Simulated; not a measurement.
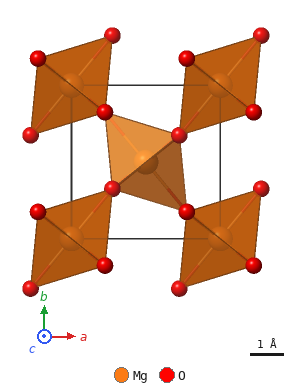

Starting structure of solid MgO2 (built on the CaCl2 type) (coarse preliminary run). Style: polyhedral. Shown: the cell of the calculation, along the c axis.

Case: CaCl2 type (Pnnm, No. 58).

All numbers below come from DFT r2SCAN, scalar-relativistic, plane waves, PAW.

The input:
```yaml
crystal:
  lattice:
    - [4.5197542724, 0.0, 0.0]
    - [0.0, 4.6573749955, 0.0]
    - [0.0, 0.0, 3.0421422987]
  atoms:
    - { symbol: Mg, position: [0.5, 0.5, 0.5] }
    - { symbol: Mg, position: [0.0, 0.0, 0.0] }
    - { symbol: O, position: [0.225, 0.825, 0.5], spin: 0.97 }
    - { symbol: O, position: [0.725, 0.675, 0.0], spin: 0.97 }
    - { symbol: O, position: [0.775, 0.175, 0.5], spin: 0.97 }
    - { symbol: O, position: [0.275, 0.325, 0.0], spin: 0.97 }
basis:
  ecutwfc: 500
kpoints:
  mp_grid: { grid: [4, 4, 6] }
hamiltonian:
  xc: r2scan
scf:
  occupations: { method: gaussian, width: 0.1 }
  lower_state_search: "off"
output:
  forces: true
  stress: true
  eigenvalues: true
  populations: true
magnetization:
  spin_polarized: true
relax:
  adjacent_minimum: "off"
  f_tol: 0.04
  max_steps: 70
  cell: { stress_tol: 0.4 }
```

Command:
```bash
dft run input.yaml --threads 1 --pin off --max-ram 3072MiB --backend cpu --events-out ev --progress --plain --runs-dir out
```

Where does the relaxation end?

Answer. The largest moves relative to the cell, 0.14 Å, are those of O3, O4, O5 and O6. O6 goes along [2 −3 0]. Mg stays in place. The volume changes by +13.2 %, with a 4.520 → 4.738 Å (+4.8 %), b 4.657 → 4.934 Å (+5.9 %), c 3.042 → 3.100 Å (+1.9 %). Some distances before and after: Mg1–O4 2.003 → 2.086 Å, Mg1–O3 1.959 → 2.025 Å. Bond angles that change, for instance: O4–Mg1–O6 81.2° → 84.0°, O4–Mg1–O4 98.8° → 96.0°, Mg2–O3–Mg2 98.8° → 96.0°. The space group stays Pnnm (No. 58). Over 4 accepted moves (6 points after the start) the energy falls by 55.4 meV per atom. The largest force component goes from 0.37 to 0.0021 eV/Å. The pressure goes from 13.00 to 0.02 GPa. The SCF was repeated twice at an unchanged geometry on a basis and grid sized afresh for the cell, which shifted the energy by 0.7 meV per atom at most.

Final geometry:

```
CELL_PARAMETERS angstrom
4.73847 0.00000 0.00000
0.00000 4.93415 0.00000
0.00000 0.00000 3.09991
ATOMIC_POSITIONS crystal
Mg 0.50000 0.50000 0.50000
Mg 0.00000 0.00000 0.00000
O 0.20984 0.80129 0.50000
O 0.70984 0.69871 0.00000
O 0.79016 0.19871 0.50000
O 0.29016 0.30129 0.00000
```

After the run, drawn alike:

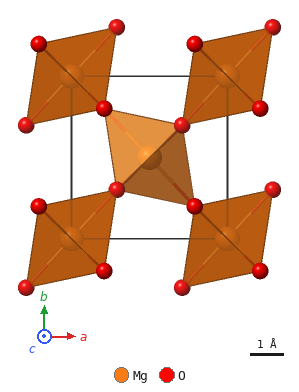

Cost: the r2SCAN cell relaxation behind this (6 atoms in its input) took 3.3 min on one thread of Arm Neoverse V1, with a peak memory of 0.59 GiB. The host was shared, and the program was a development build.
